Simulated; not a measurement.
```cif
data_structure
_symmetry_space_group_name_H-M 'P 1'
_symmetry_Int_Tables_number 1
_cell_length_a 4.0853
_cell_length_b 8.1775
_cell_length_c 5.7787
_cell_angle_alpha 90.000
_cell_angle_beta 90.000
_cell_angle_gamma 90.000
_cell_volume 193.05
loop_
_atom_site_label
_atom_site_type_symbol
_atom_site_fract_x
_atom_site_fract_y
_atom_site_fract_z
_atom_site_occupancy
Al1 Al 0.00000 0.75745 0.99990 1
As1 As 0.50000 0.76337 0.23940 1
Al2 Al 0.50000 0.00000 0.49928 1
As2 As 0.00000 0.00000 0.74233 1
Al3 Al 0.00000 0.24255 0.99990 1
As3 As 0.50000 0.23663 0.23940 1
In1 In 0.50000 0.50000 0.49953 1
As4 As 0.00000 0.50000 0.78026 1
```

Space group Pmm2; started from the ordered alloy on zincblende lattice prototype, which need not be the ambient phase.

Method: DFT, r2SCAN, plane waves, PAW.

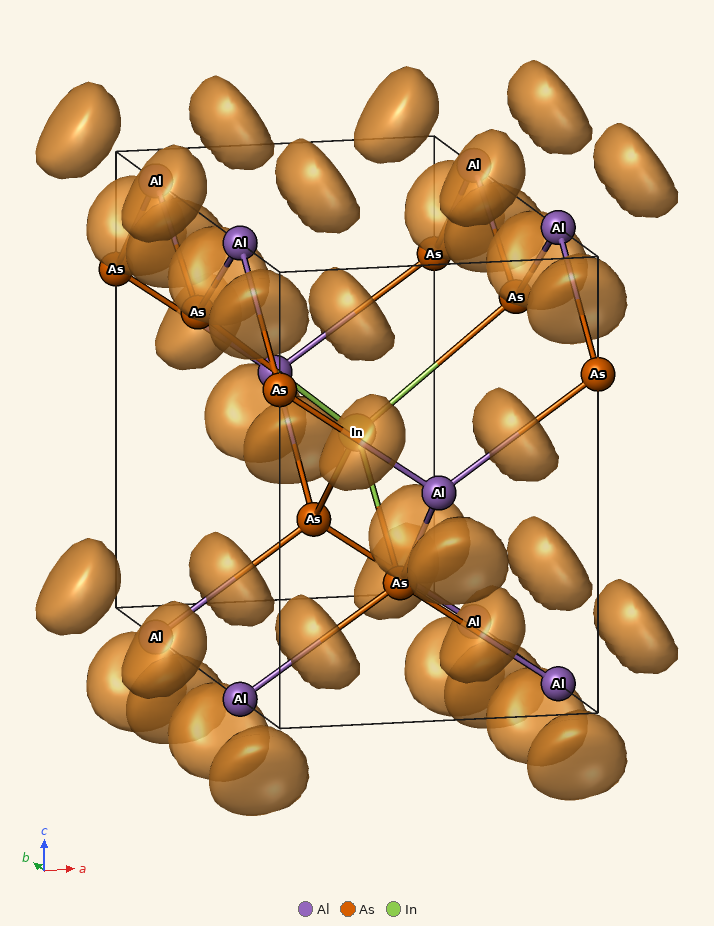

Al$_{3}$InAs$_{4}$. Isosurface of the ELF at 0.8 (orange), seen slightly off an axis. Core shells and regions of very low density are left out. Sticks mark near contacts.

Core electrons are frozen (PAW), and the valence fields are smoothed inside the atomic spheres.

### Where are the electrons localised?

The surface consists of twelve regions between bonded Al–As atoms (shared pairs), counted in one cell of 8 atoms. Any copies at cell faces, edges or corners count once. Along the contacts the grid gives the following. Al–As (2.45 Å): the ELF peaks at about 0.95 between the atoms: a covalent bond. In–As (2.61 Å): the ELF is about 0.60 at the midpoint.

The r2SCAN relaxation behind this (8 atoms in its input) took 79 s on 4 threads of Arm Neoverse V1, with a peak memory of 1.1 GiB. The command was `dft run input.yaml --threads 4 --pin off --max-ram 6451MiB --backend cpu --events-out ev --progress --plain --runs-dir out`. The host was shared with other jobs. The program was a development build.
